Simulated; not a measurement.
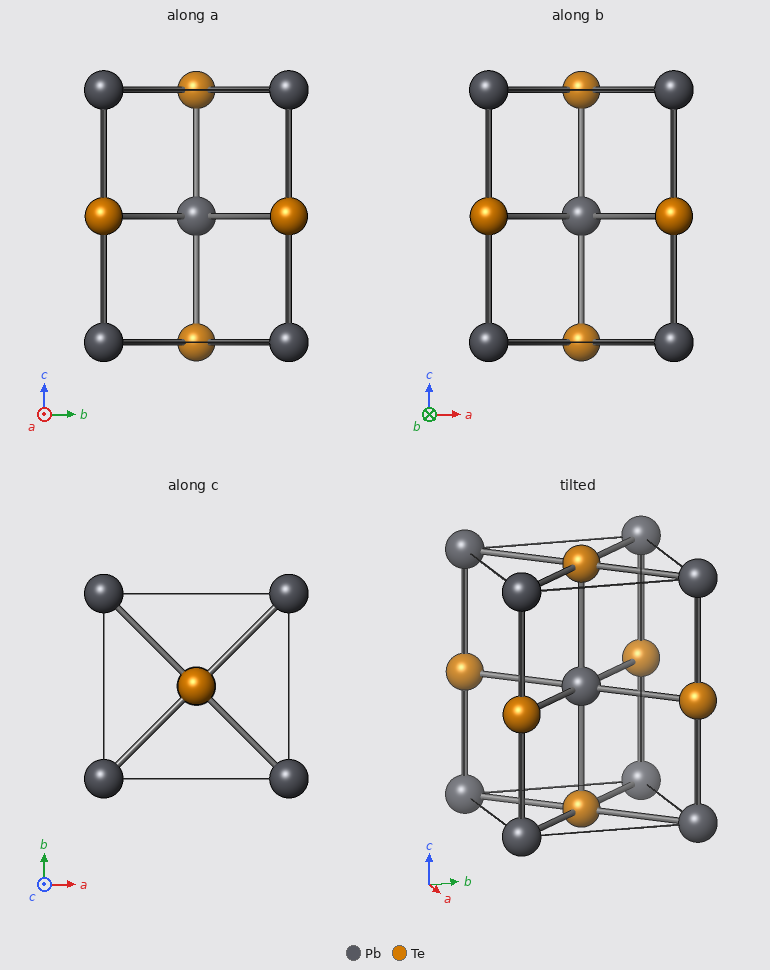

The figure gives a ball-and-stick picture of the atoms, viewed along the a axis, along the b axis, along the c axis and slightly off an axis. Atoms at the boundary of the conventional unit cell (the box) are drawn once for each face, edge or corner they touch.

Lattice parameters: a = 4.774 Å, b = 4.774 Å, c = 6.508 Å, α = 90.00°, β = 90.00°, γ = 90.00°.

Write down what is shown as a table of Wyckoff sites.

Space group I4/mmm (No. 139).
```tsv
atom	site	x	y	z
Pb	2a	0.0000	0.0000	0.0000
Te	2b	0.0000	0.0000	0.5000
```

Its origin is a structure type filled with these elements by a generator (whether the compound takes this form wasn't checked). The cell was then strained or its atoms displaced on purpose. It went into a calculation with the program.

The PBE single point behind this (2 atoms in its input) took 1.8 s on 4 threads (processor not recorded). The program was a development build.
